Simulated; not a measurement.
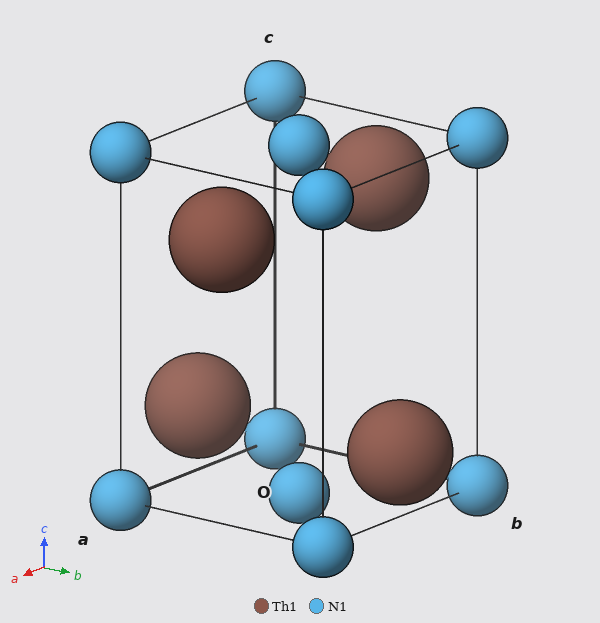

Crystal: ThN, the geometry relaxed with the program, DFT PBE, scalar-relativistic, plane waves, PAW; the starting structure was generated, so it need not be a known form of this composition. One unit cell; atoms that symmetry makes equivalent share a colour (atoms on faces, edges and corners are repeated). Geometry calculated from the standardised cell; symmetry tolerance 0.002 Å.

a = 4.162 Å, b = 4.162 Å, c = 5.967 Å, α = 90.00°, β = 90.00°, γ = 90.00°; space group P4/nmm (No. 129, origin choice 1).

One atom of each site: Th1 (1/2, 0, 0.184); N1 (0, 0, 0).

Give the multiplicity, Wyckoff letter and site symmetry of each site.

Answer.
```
site  Wyckoff  symmetry
 Th1       2c       4mm
  N1       2a      -4m2
```

How many free positional parameters does the structure have?

Answer. 1: Th1 1, N1 0.

The PBE elastic-constant run behind this (4 atoms in its input) took 3.6 min on 2 threads (processor not recorded). The program was a development build.
